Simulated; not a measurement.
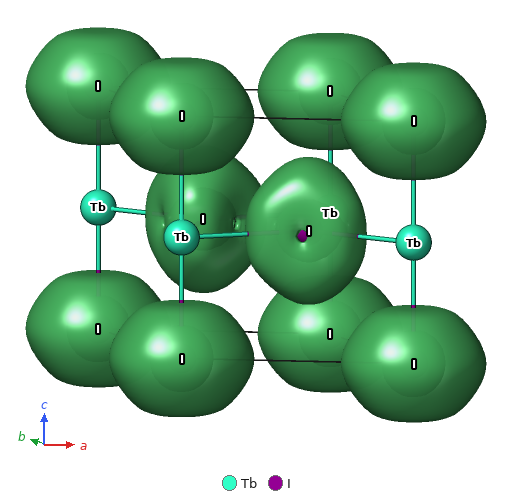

The picture shows: TbI$_{3}$. Isosurface of the electron localisation function at 0.6 (green), seen slightly off an axis. Only the valence region is drawn (cores and ρ < 0.01 e/Å³ removed). Sticks mark near contacts.

Space group P6/mmm; a structure generated by program, which may or may not match a known phase; computed without spin polarisation; no Hubbard U on the f states and no spin–orbit coupling.

These are results of an electronic-structure code, DFT PBE, scalar-relativistic, plane waves, PAW; 4f electrons in the core of a trivalent norm-conserving potential, not measurements.

In a pseudopotential calculation such maps are meaningful between the atoms, not at the nuclei.

Input

```
crystal:
  lattice:
    - [5.7887599782, 0.0, 0.0]
    - [-2.8943799891, 5.0132131976, 0.0]
    - [0.0, 0.0, 6.0227113329]
  atoms:
    - { symbol: Tb, position: [0.0, 0.0, 0.5] }
    - { symbol: I, position: [0.3333333333, 0.6666666667, 0.5] }
    - { symbol: I, position: [0.6666666667, 0.3333333333, 0.5] }
    - { symbol: I, position: [0.0, 0.0, 0.0] }
basis:
  ecutwfc: 690
kpoints:
  mp_grid: { grid: [6, 6, 6] }
hamiltonian:
  xc: pbe
  pseudopotentials:
    kind: paw
    paw: { Tb: "pseudopotentials/pbe/nc/lanthanide_3plus/Tb.nc.paw" }
scf:
  occupations: { method: gaussian, width: 0.02 }
output:
  forces: true
  stress: true
  eigenvalues: true
  write_density: true
  write_potential: true
  elf: true
  volumetric_format: npy
relax:
  adjacent_minimum: "off"
  f_tol: 0.01
  max_steps: 80
  cell: { stress_tol: 0.05 }
```

Launched as:

```sh
dft run input.yaml --threads 1 --pin off --max-ram 2560MiB --backend cpu --events-out ev --progress --plain --runs-dir out
```

Below, planes, directions and counts refer to the conventional cell (a = 5.79 Å, b = 5.79 Å, c = 6.02 Å, α = 90.00°, β = 90.00°, γ = 120.00°).

Where are the electrons localised?

Answer. The surface consists of three regions wrapped around I (the valence shell of each), counted in one cell of 4 atoms. Regions shared between cells count once. Profiles from the grid: Tb–I (3.01 Å): the ELF peaks at about 0.75 in the valence shell of I, 1.2 Å from its nucleus, and is about 0.40 at the midpoint. Tb–I (3.34 Å): the ELF peaks at about 0.80 in the valence shell of I, 1.3 Å from its nucleus, and drops to about 0.10 between the two atoms: no shared electron pair shows on this line.

Time and hardware: the PBE cell relaxation behind this (4 atoms in its input) took 55 s on one thread of Arm Neoverse V1, with a peak memory of 0.62 GiB. The host was shared with other jobs. The program was a development build.
